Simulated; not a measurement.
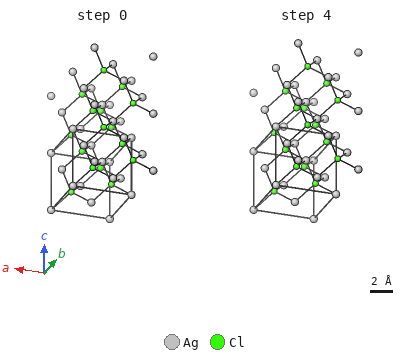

The structure of a crystal of AgCl (a generated structure, set up in F-43m) before (left) and after (right) a relaxation, at one scale.

A ball-and-stick model of the conventional cell (4 times the calculation's cell), repeated 1 × 2 × 2 with one cell outlined, seen from a free direction. Lengths and directions refer to the drawn axes.

Computed with an electronic-structure code, DFT PBE, scalar-relativistic, plane waves, PAW. (plane-wave cutoff 420 eV; k-point mesh 8 × 8 × 8; occupations gaussian; smearing width 0.02 eV; no spin polarisation; cell and atoms relaxed; force threshold 0.01 eV/Å; at most 80 steps)

### Describe what moved and what it gained.

Over 3 accepted moves (4 points after the start) the energy falls by 15.9 meV per atom. All forces vanish by symmetry, so only the cell relaxes. Pressure: 2.73 GPa at the start and −0.01 GPa at the end. The SCF was repeated once at an unchanged geometry on a basis and grid sized afresh for the cell, which shifted the energy by 0.3 meV per atom at most. The atoms keep their places relative to the cell (all moves are under 0.005 Å). Cell: a = b = c 5.909 → 6.059 Å (+2.5 %). Volume +7.8 %. Among the contacts that change: Ag–Cl 2.559 → 2.624 Å. The space group stays F-43m (No. 216). The run took 11 s on 1 thread of Arm Neoverse V2 (shared host), peak memory 0.32 GiB.
